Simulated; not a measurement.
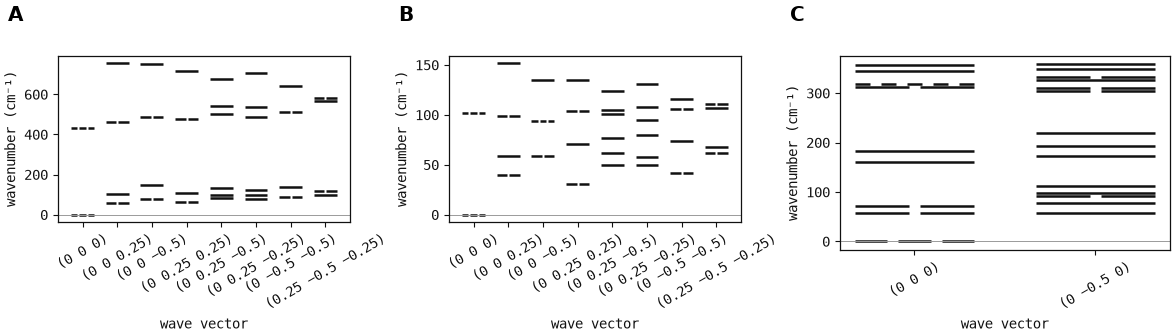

Each panel shows the phonon frequencies at several wave vectors (in fractions of the reciprocal vectors of the given cell) for one of these solids: InGa₂P₃, P3m1 (No. 156), 22.7 Å³/atom; KH, Fm-3m (No. 225), 23.1 Å³/atom; RbCl, Fm-3m (No. 225), 37.6 Å³/atom.

Computed with an electronic-structure code: harmonic phonon frequencies at the irreducible points of a q mesh with atoms at rest in the given cell, q in fractions of the reciprocal cell vectors, no long-range term at q = 0, imaginary frequencies are negative, the first points where there are many; plane waves with PAW datasets. Level: PBE, no spin polarisation.

Question: Which panel belongs to which solid?

Answer: A is KH (modes from 0.0 to 755.6 cm⁻¹); B is RbCl (modes from 0.0 to 151.8 cm⁻¹); C is InGa₂P₃ (modes from 0.0 to 358.1 cm⁻¹).

For InGa₂P₃, limits of the calculation: response not fully shown to be converged on the k mesh; vibrations at or below zero.

Cost: 3 timed runs behind this (PBE phonon) took 4.7 to 11 min of wall time each, on 1 to 4 threads of Arm Neoverse N1 or Intel Xeon 6975P-C (Granite Rapids). The hosts were shared, and the program was a development build.
